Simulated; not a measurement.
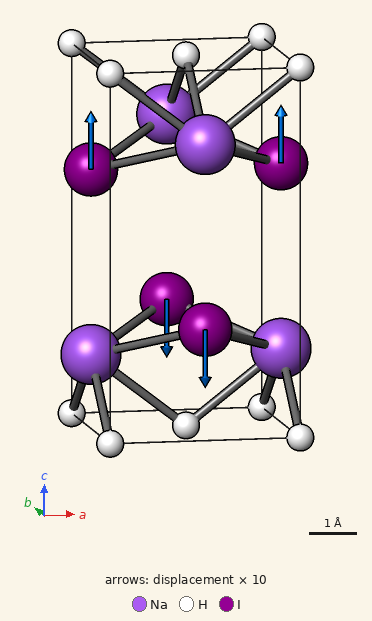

A relaxation of a crystal of NaHI (a generated structure, set up in P4/nmm). The starting structure is drawn; blue arrows show the displacements (the part carried along by the change of the cell is left out), magnified 10 times.

A ball-and-stick model of the cell of the calculation, seen slightly off an axis.

All numbers below come from DFT, PAW plane waves, PBEsol. Set-up: plane-wave cutoff 420 eV; k-point mesh 4 × 4 × 3; occupations methfessel paxton; smearing width 0.0643 eV; no spin polarisation; cell and atoms relaxed; at most 40 steps.

Atoms of which element are displaced furthest, and by how much?

Iodine: up to 0.13 Å, against 0.01 Å for sodium.

Describe the change and its energy.

Over 10 accepted moves (12 points after the start) the energy falls by 0.620 eV per cell of the calculation. Largest force component: 0.37 eV/Å at the start, 0.0044 eV/Å at the end. Pressure: 0.25 GPa at the start and −0.02 GPa at the end. The SCF was repeated twice at an unchanged geometry on a basis and grid sized afresh for the cell, which shifted the energy by 1.4 meV per cell of the calculation at most. The largest moves relative to the cell, 0.13 Å, are those of I atoms. By element the largest moves are I 0.13 Å, Na 0.01 Å. H stays in place. Cell: a = b 4.126 → 4.446 Å (+7.8 %), c 7.977 → 6.338 Å (−20.5 %). Volume −7.7 %. Some distances before and after: I–Na 3.988 → 3.035 Å, I–Na 3.988 → 3.303 Å, I–Na 3.025 → 3.186 Å, H–Na 2.608 → 2.556 Å. New near contacts form: I–Na (3.99 → 3.03 Å), I–Na (3.99 → 3.30 Å). Bond angles that change, for instance: I–Na–I 149.4° → 161.5°, Na–I–Na 149.4° → 161.5°, I–Na–I 86.0° → 88.5°. The space group stays P4/nmm (No. 129).

Limits of the set-up: the k-point mesh may be coarse for a cell with partly filled bands.

Time and hardware: the run behind this (6 atoms in its input) needed 58 s of wall time on one thread of Arm Neoverse V1, with a peak memory of 0.38 GiB. The command was `dft run input.yaml --threads 1 --pin off --max-ram 2560MiB --backend cpu --events-out ev --progress --plain --runs-dir out`. The host was shared with other jobs. The program was a development build.
